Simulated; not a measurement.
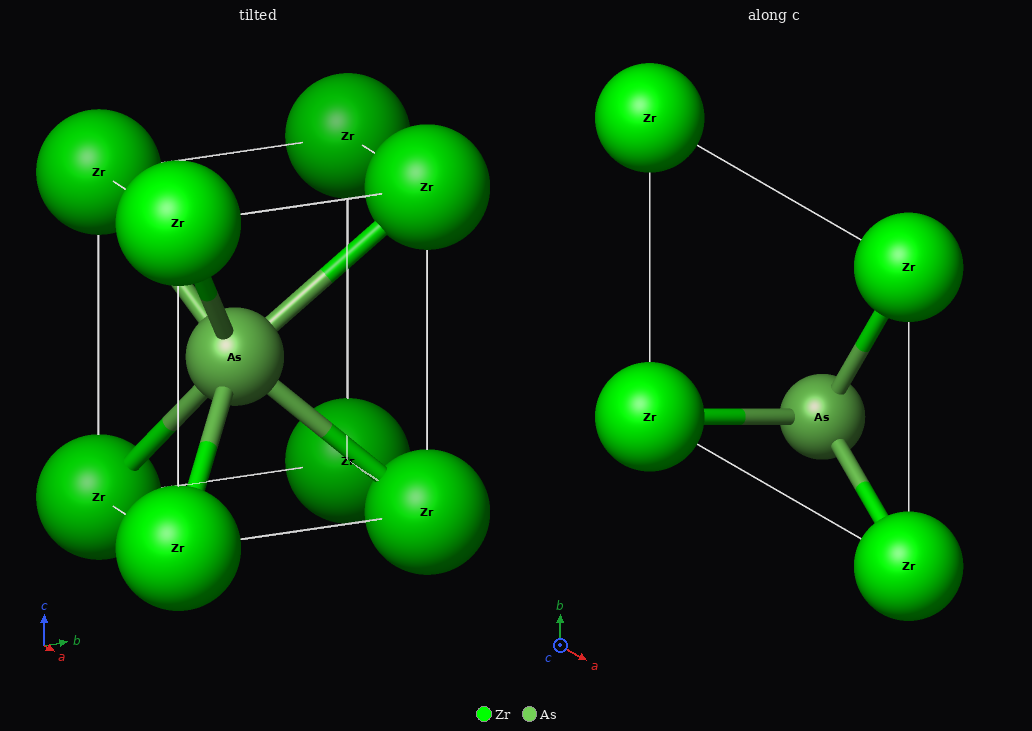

The figure gives a ball-and-stick picture of the atoms, viewed slightly off an axis and along the c axis. The conventional unit cell is outlined; an atom on or near a face, edge or corner is repeated at each equivalent position. Cell: a = 3.68 Å, b = 3.68 Å, c = 3.54 Å, α = 90.00°, β = 90.00°, γ = 120.00°.

The initial geometry was a structure type filled with these elements by a generator (whether the compound takes this form wasn't checked). Earlier steps of the study, as a rule a relaxation of our own, may have changed the cell and positions, so they can lie some per cent off the listed ones. A calculation with the program used it as input.

### Summary of the structure:

This is ZrAs. Its lattice is primitive hexagonal, its space group P-6m2 (No. 187). The prototype is tungsten carbide (WC) type. Cell content 1 Zr, 1 As; Z = 1. Each Zr has six As in a trigonal prismatic arrangement at about 2.8 Å. Each As atom has six Zr in a trigonal prismatic arrangement at about 2.8 Å around it. Some metal-metal contacts may not be counted. The bonds build a three-dimensional framework.

Theory: DFT PBE, scalar-relativistic, plane waves, PAW. Numerical settings: a basis cut at 420 eV, a 10×10×10 k-point mesh, Gaussian smearing of 0.05 eV, no spin polarisation.

### Does it come out as a metal, or with a gap?

No gap: in this calculation bands cross the Fermi level.

### What net charge does each kind of atom have (Bader)?

Zr +1.43 e; As -1.43 e.

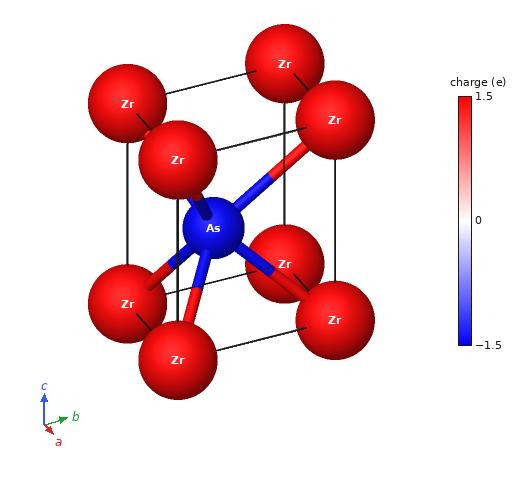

The atoms coloured by those charges. The run's cell of 2 atoms is drawn.

### Do the forces and the stress vanish for this geometry?

Yes. All forces vanish to within 0.01 eV/Å. The pressure is 0.0 GPa, close to zero.

The PBE single point behind this (2 atoms in its input) took 18 s on 2 threads of Arm Neoverse V2, with a peak memory of 0.4 GiB. Command: `dft run input.yaml --threads 2 --pin off --max-ram 2662MiB --backend cpu --events-out ev --progress --plain --runs-dir out`. The host was shared with other jobs. The program was a development build.
